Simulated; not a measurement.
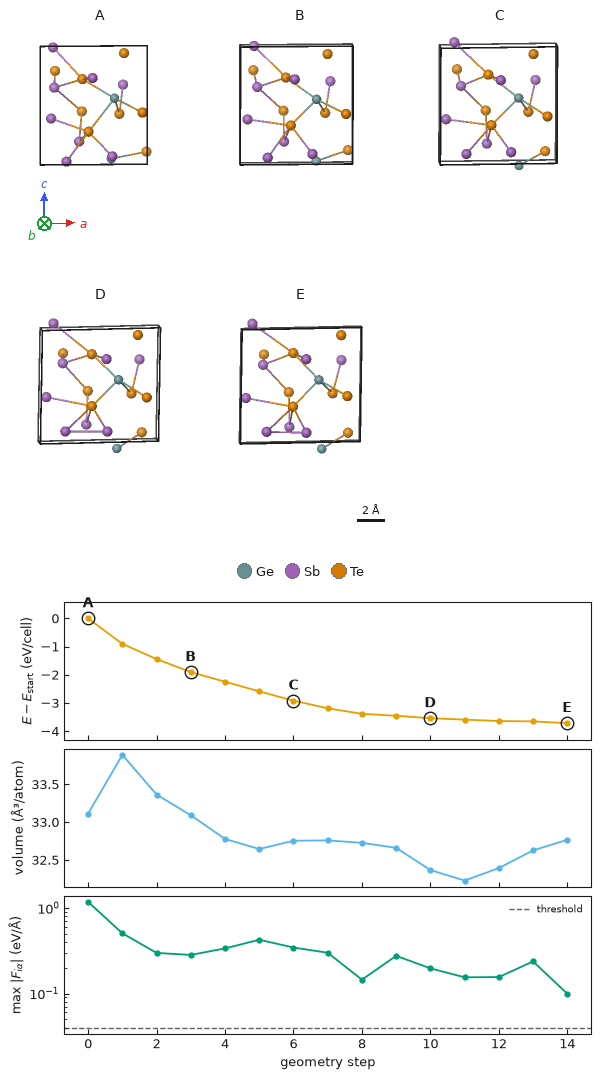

Frames of a relaxation of an amorphous cell of composition GeSb4Te4 (coarse preliminary run), marked on the history of the run. A ball-and-stick model of the cell of the calculation, reduced to other axes, seen along the b axis. Lengths and directions refer to the drawn axes.

Case: the last frame of the dynamics.

All numbers below come from an electronic-structure code, DFT PBE, scalar-relativistic, plane waves, PAW.

Input file:
```yaml
crystal:
  lattice:
    - [8.020447, 0.036569, -0.258236]
    - [0.036569, 8.872817, -0.127032]
    - [-0.258236, -0.127032, 8.385919]
  atoms:
    - { symbol: Ge, position: [0.6929279187, 0.5590791569, 0.6744865081] }
    - { symbol: Ge, position: [0.6623572209, 0.0492070854, 0.3087795019] }
    - { symbol: Sb, position: [0.100660216, 0.3913326938, 0.5872144558] }
    - { symbol: Sb, position: [0.7718964012, 0.6735502636, 0.1909184289] }
    - { symbol: Sb, position: [0.2435133843, 0.0268976065, 0.8586515587] }
    - { symbol: Sb, position: [0.6717449167, 0.068413298, 0.8741169068] }
    - { symbol: Sb, position: [0.1295444899, 0.6520776332, 0.3690723463] }
    - { symbol: Sb, position: [0.3623860349, 0.1952701133, 0.3939322472] }
    - { symbol: Sb, position: [0.488329877, 0.7307295576, 0.9574946828] }
    - { symbol: Sb, position: [0.1183704481, 0.9916492024, 0.4792511858] }
    - { symbol: Te, position: [0.3870175441, 0.4499306367, 0.1436948398] }
    - { symbol: Te, position: [0.991002103, 0.1064189548, 0.1424076829] }
    - { symbol: Te, position: [0.7377127463, 0.4271178885, 0.3992844167] }
    - { symbol: Te, position: [0.1370354099, 0.7933591911, 0.0527046726] }
    - { symbol: Te, position: [0.9542878307, 0.4368077231, 0.9160807019] }
    - { symbol: Te, position: [0.7818016409, 0.938732206, 0.5995099164] }
    - { symbol: Te, position: [0.3918164809, 0.7222068832, 0.6015014016] }
    - { symbol: Te, position: [0.4502823771, 0.2779535705, 0.7286948204] }
  symmetry: { detect: false }
basis:
  ecutwfc: 420
kpoints:
  mp_grid: { grid: [2, 2, 2], shift: [0.5, 0.5, 0.5] }
hamiltonian:
  xc: pbe
scf:
  occupations: { method: gaussian, width: 0.1 }
  lower_state_search: "off"
output:
  forces: true
  stress: true
  eigenvalues: true
relax:
  adjacent_minimum: "off"
  f_tol: 0.04
  max_steps: 70
  cell: { stress_tol: 0.3 }
```

Command:
```bash
dft run input.yaml --threads 2 --pin off --max-ram 5120MiB --backend cpu --events-out ev --progress --plain --runs-dir out
```

Question: What happens along the run?

Answer: The run was cut off at its time limit before the relaxation converged, so the last structure is only a point on the way. The atom that moves furthest relative to the cell is Sb6 (1.29 Å roughly along [−3 −2 0]). Largest moves by element: Sb 1.29 Å, Ge 1.15 Å, Te 0.97 Å. The volume changes by −1.0 %, with a 8.025 → 8.979 Å (+11.9 %), b 8.391 → 7.707 Å (−8.2 %), c 8.874 → 8.546 Å (−3.7 %), α 88.3° → 87.0°, β 89.5° → 87.9°, γ 86.4° → 88.1°. Among the contacts that change: Ge2–Te17 4.514 → 2.969 Å, Sb8–Te17 4.591 → 3.418 Å, Sb4–Te12 4.280 → 3.157 Å, Sb6–Te11 4.675 → 3.574 Å. New near contacts form, among them: Ge2–Te17 (4.51 → 2.97 Å), Sb3–Sb10 (3.64 → 3.01 Å), Sb4–Te12 (4.28 → 3.16 Å). Among the angles between lasting bonds that change: Sb5–Te14–Sb7 150.5° → 108.1°, Sb4–Sb9–Te14 123.2° → 154.8°, Te11–Sb8–Te18 116.9° → 87.7°. Over 14 geometry steps the energy falls by 3.714 eV per cell of the calculation. The largest force component goes from 1.2 to 0.099 eV/Å. Pressure: 1.55 GPa at the start and −0.07 GPa at the end. Cost: 14 min on 2 threads of Intel(R) Xeon(R) Processor @ 2.50GHz (Skylake/Cascade Lake), with other jobs on the host, peak memory 1.4 GiB. From step 0 to 3: Te14 moves most (0.47 Å), energy −1.906 eV per cell of the calculation. From step 3 to 6: Ge and Te atoms move most (0.52 Å), volume −1.0 %, energy −1.010 eV per cell of the calculation. From step 6 to 10: Ge2 moves most (0.58 Å), volume −1.2 %, energy −0.624 eV per cell of the calculation. From step 10 to 14: Te12 moves most (0.28 Å), volume +1.2 %, energy −0.174 eV per cell of the calculation.

Limits of the set-up: the periodic images lie only 8.0 Å apart, so the values are limited by the cell's size.
